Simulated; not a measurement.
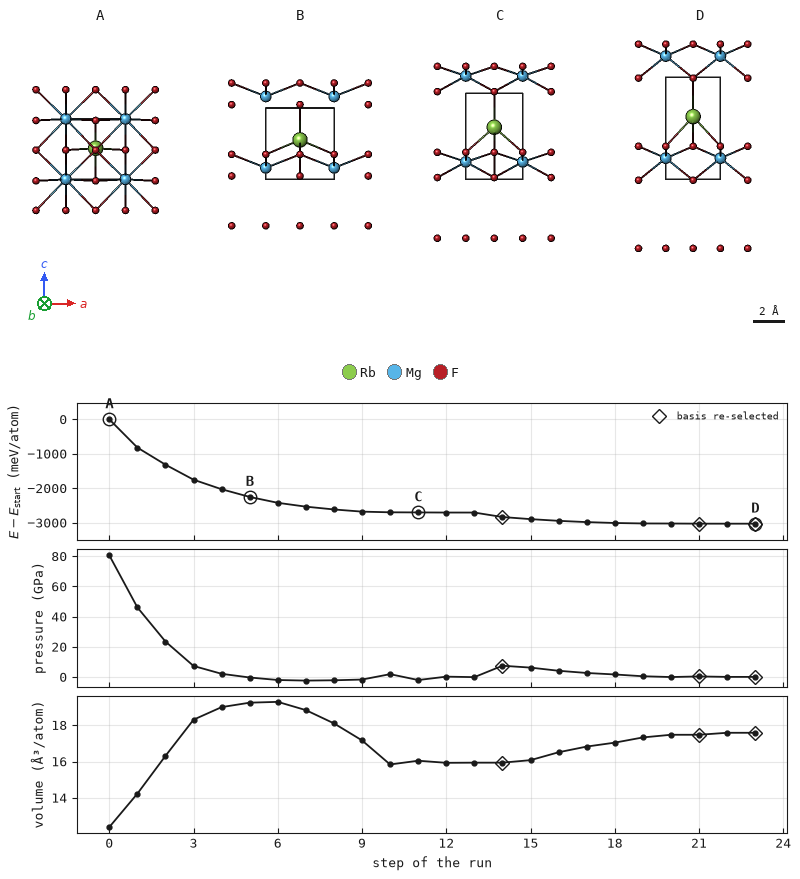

Frames of a relaxation of a crystal of RbMgF3 (built on the tetragonal perovskite type) (coarse preliminary run), marked on the history of the run. Style: ball-and-stick. Shown: the cell of the calculation, along the b axis.

Case: tetragonal perovskite type (P4mm, No. 99).

Theory: DFT r2SCAN, scalar-relativistic, plane waves, PAW.

Input
```yaml
crystal:
  lattice:
    - [3.9407890538, 0.0, 0.0]
    - [0.0, 3.9407890538, 0.0]
    - [0.0, 0.0, 3.9901723753]
  atoms:
    - { symbol: Rb, position: [0.5, 0.5, 0.515] }
    - { symbol: Mg, position: [0.0, 0.0, 0.0] }
    - { symbol: F, position: [0.5, 0.5, 0.975] }
    - { symbol: F, position: [0.0, 0.5, 0.485] }
    - { symbol: F, position: [0.5, 0.0, 0.485] }
basis:
  ecutwfc: 500
kpoints:
  mp_grid: { grid: [4, 4, 4] }
hamiltonian:
  xc: r2scan
scf:
  occupations: { method: gaussian, width: 0.1 }
  lower_state_search: "off"
output:
  forces: true
  stress: true
  eigenvalues: true
relax:
  adjacent_minimum: "off"
  f_tol: 0.04
  max_steps: 70
  cell: { stress_tol: 0.4 }
```

Run as
```bash
dft run input.yaml --threads 1 --pin off --max-ram 2560MiB --backend cpu --events-out ev --progress --plain --runs-dir out
```

Q: What happens along the run?

A: The largest move relative to the cell is that of Mg2, 1.40 Å along +c. Largest moves by element: Mg 1.40 Å, F 1.09 Å, Rb 0.67 Å. The volume changes by +41.9 %, with a = b 3.941 → 3.609 Å (−8.4 %), c 3.990 → 6.749 Å (+69.1 %). Near-neighbour distances that change, for instance: Mg2–F4 2.847 → 6.230 Å, Rb1–F3 2.155 → 4.202 Å, Rb1–Mg2 3.393 → 4.748 Å, Mg2–F4 (another image) 2.762 → 1.968 Å. Near contacts open, among them: Rb1–F3 (2.15 → 4.20 Å). Bond angles that change, for instance: F4–Rb1–F4 173.0° → 85.3°, Rb1–F5–Rb1 173.0° → 85.3°, F3–Rb1–F4 93.5° → 137.3°. The space group stays P4mm (No. 99). After 20 accepted moves (23 points after the start) the energy has fallen by 3026 meV per atom. Largest force component: 8.5 eV/Å at the start, 0.013 eV/Å at the end. Pressure: 80.61 GPa at the start and 0.10 GPa at the end. The SCF was repeated 3 times at an unchanged geometry on a basis and grid sized afresh for the cell, which shifted the energy by 130 meV per atom at most. The run took 3.6 min on 1 thread of Arm Neoverse V2 (shared host), peak memory 0.49 GiB. Energy changes below include the shifts from bases selected anew. From step 0 to 5: Mg2 moves most (0.76 Å), volume +55.2 %, energy −2251 meV per atom. From step 5 to 11: Rb1 moves most (0.31 Å), volume −16.6 %, energy −449 meV per atom. From step 11 to 23: F3 moves most (0.20 Å), volume +9.6 %, energy −327 meV per atom.
